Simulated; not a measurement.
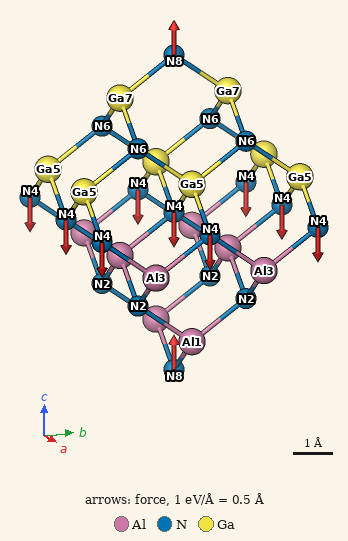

Starting geometry of crystalline AlGaN2 (a generated structure, set up in P-4m2) with the computed forces as red arrows. The picture is a ball-and-stick view of the atoms within 4.2 Å of the atom that moves most (axes of the cell of the calculation), seen slightly off an axis.

Computed with DFT, PBE, plane waves, PAW. Set-up: plane-wave cutoff 420 eV; k-point mesh 8 × 8 × 4; occupations fermi dirac; smearing width 0.02 eV; no spin polarisation; cell and atoms relaxed; force threshold 0.005 eV/Å.

Q: Is this structure relaxed? If not, where do the atoms go?

A: It isn't relaxed: the largest force vector, on N atoms, is 1.88 eV/Å. The atoms end up moving mostly along the starting forces (cosine between the two patterns 0.88). The largest moves relative to the cell, 0.089 Å, are those of N4 and N8. N4 goes along −c. Largest moves by element: N 0.089 Å, Ga 0.040 Å, Al 0.039 Å. The drawn cell changes as follows: a = b 2.948 → 3.168 Å (+7.5 %), c 8.338 → 8.931 Å (+7.1 %); the volume changes by +23.7 %. Some distances before and after: Ga7–N8 1.805 → 1.967 Å, Ga5–N6 1.805 → 1.961 Å, Al1–N2 1.805 → 1.916 Å, Al1–N8 1.805 → 1.909 Å. Bond angles that change, for instance: Al1–N8–Al1 109.5° → 112.1°, N8–Ga7–N8 109.5° → 107.3°, Ga7–N8–Ga7 109.5° → 107.3°. The space group stays P-4m2 (No. 115). After 6 accepted moves (8 points after the start) the energy has fallen by 358 meV per atom. Largest force component: 1.9 eV/Å at the start, 0.002 eV/Å at the end. The pressure goes from 61.16 to 0.01 GPa. At 2 points the geometry stayed and the basis and grid were re-selected for the new cell (energy shift of 17.7 meV per atom at most each time). The run took 30 s on 2 threads of AMD EPYC 7R13 Processor (Zen 3), with other jobs on the host, peak memory 0.63 GiB.
